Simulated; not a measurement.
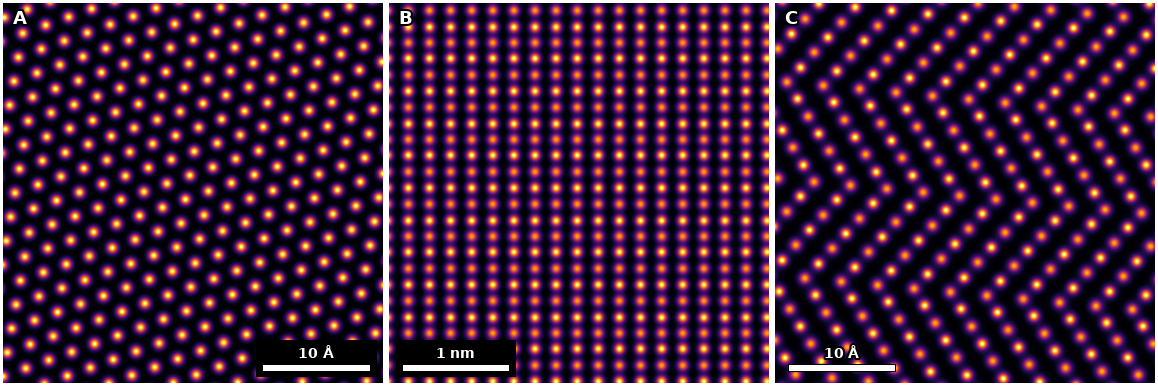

Three views of SnPt (P6_3/mmc, No. 194) along different zone axes. Simulated as the projected potential of neutral atoms (B = 0.5 Å²) blurred by a 0.60 Å probe, the thin-sample limit of integrated differential phase contrast. Model: coordinates from a relaxation with the program, DFT PBE, scalar-relativistic, plane waves, PAW; the starting structure was generated, so it need not be a known form of this composition.

```yaml
crystal:
  lattice:
    - [3.99870, 0.00000, 0.00000]
    - [-1.99935, 3.46298, 0.00000]
    - [0.00000, 0.00000, 18.33775]
  atoms:
    - { symbol: Sn, position: [0.00000, 0.00000, 0.75000] }
    - { symbol: Pt, position: [0.66667, 0.33333, 0.83108] }
    - { symbol: Sn, position: [0.33333, 0.66667, 0.91657] }
    - { symbol: Pt, position: [0.00000, 0.00000, 0.00000] }
    - { symbol: Sn, position: [0.66667, 0.33333, 0.08343] }
    - { symbol: Pt, position: [0.33333, 0.66667, 0.16892] }
    - { symbol: Sn, position: [0.00000, 0.00000, 0.25000] }
    - { symbol: Pt, position: [0.33333, 0.66667, 0.33108] }
    - { symbol: Sn, position: [0.66667, 0.33333, 0.41657] }
    - { symbol: Pt, position: [0.00000, 0.00000, 0.50000] }
    - { symbol: Sn, position: [0.33333, 0.66667, 0.58343] }
    - { symbol: Pt, position: [0.66667, 0.33333, 0.66892] }
```

Question: Match the panels to the zone axes [001], [100] and [210].

Answer: A is [001]: projected cell 2.31 × 2.31 Å, 120°, plane group p6mm. B is [210]: projected cell 2.00 × 9.17 Å, 90°. C is [100]: projected cell 3.46 × 18.34 Å, 90°, plane group p2mg.

Cost: the PBE cell relaxation behind this (12 atoms in its input) took 8.6 min (wall time) on one thread of Arm Neoverse V1, with a peak memory of 1 GiB. The command was `dft run input.yaml --threads 1 --pin off --max-ram 2560MiB --backend cpu --events-out ev --progress --plain --runs-dir out`. The host was shared, so the time is rough. The program was a development build.
